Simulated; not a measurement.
This input was run:

```
crystal:
  lattice:
    - [6.89673393, 0.0, 0.0]
    - [0.0, 6.89673393, 0.0]
    - [0.0, 0.0, 5.2918313761]
  atoms:
    - { symbol: Si, position: [0.5, 0.0, 0.7902957544] }
    - { symbol: Si, position: [0.0, 0.5, 0.7902957544] }
    - { symbol: Si, position: [0.246028955, 0.0, 0.5] }
    - { symbol: Si, position: [0.753971045, 0.0, 0.5] }
    - { symbol: Si, position: [0.0, 0.246028955, 0.5] }
    - { symbol: Si, position: [0.0, 0.753971045, 0.5] }
    - { symbol: Si, position: [0.5, 0.0, 0.2097042456] }
    - { symbol: Si, position: [0.0, 0.5, 0.2097042456] }
basis:
  ecutwfc: 420
kpoints:
  mp_grid: { grid: [6, 6, 8] }
  band_path:
    path:
      - [[0.0, 0.0, 0.0], [0.0, 0.5, 0.0], [0.5, 0.5, 0.0], [0.0, 0.0, 0.0], [0.0, 0.0, 0.5], [0.0, 0.5, 0.5], [0.5, 0.5, 0.5], [0.0, 0.0, 0.5]]
      - [[0.0, 0.5, 0.0], [0.0, 0.5, 0.5]]
      - [[0.5, 0.5, 0.0], [0.5, 0.5, 0.5]]
    npoints: 14
hamiltonian:
  xc: pbe
scf:
  occupations: { method: gaussian, width: 0.1 }
  n_extra_bands: 20
output:
  forces: true
  stress: true
  eigenvalues: true
  populations: true
  dos: { projected: true, de: 0.02, nscf_kmesh: { grid: [8, 8, 10] } }
  bader: true
  write_density: true
  write_potential: true
  elf: true
  volumetric_format: npy
```

Command:
```bash
dft run input.yaml --threads 1 --pin off --max-ram 2560MiB --backend cpu --events-out ev --progress --plain --runs-dir out
```

What does the calculation give for the electronic structure? The path is Γ–X–M–Γ–Z–R–A–Z|X–R|M–A.

A metal: 2 bands cross the Fermi level along this path. The last band that the electron count would fill rises to 0.33 eV above the Fermi level at M, leaving holes there, and the next band dips to 0.40 eV below it at R, holding electrons: an overlap of 0.72 eV. At Z the nearest levels lie 0.32 eV below and 0.47 eV above the Fermi level. The density of states at the Fermi level isn't well fixed here: it changes fast, and within 0.3 eV it runs from 0.97 to 5.2 per eV and cell.

The structure is an invented one, so it need not be a known or stable phase.

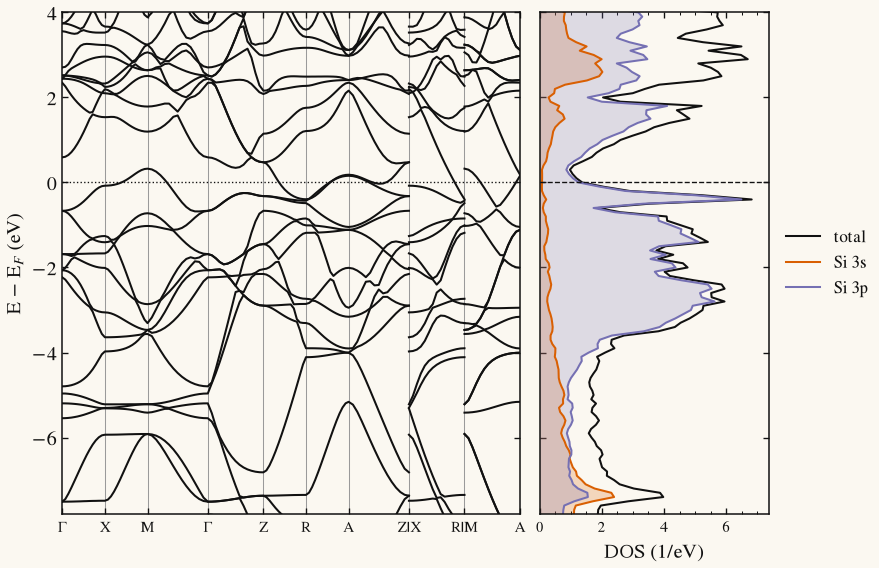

Band structure and density of states. Energies are counted from the Fermi level. The partial curves are projected on Löwdin-orthogonalised atomic shells.

The PBE single point behind this (8 atoms in its input) took 2.8 min of wall time on one thread of Arm Neoverse V1, with a peak memory of 0.87 GiB. The host was shared with other jobs. The program was a development build.
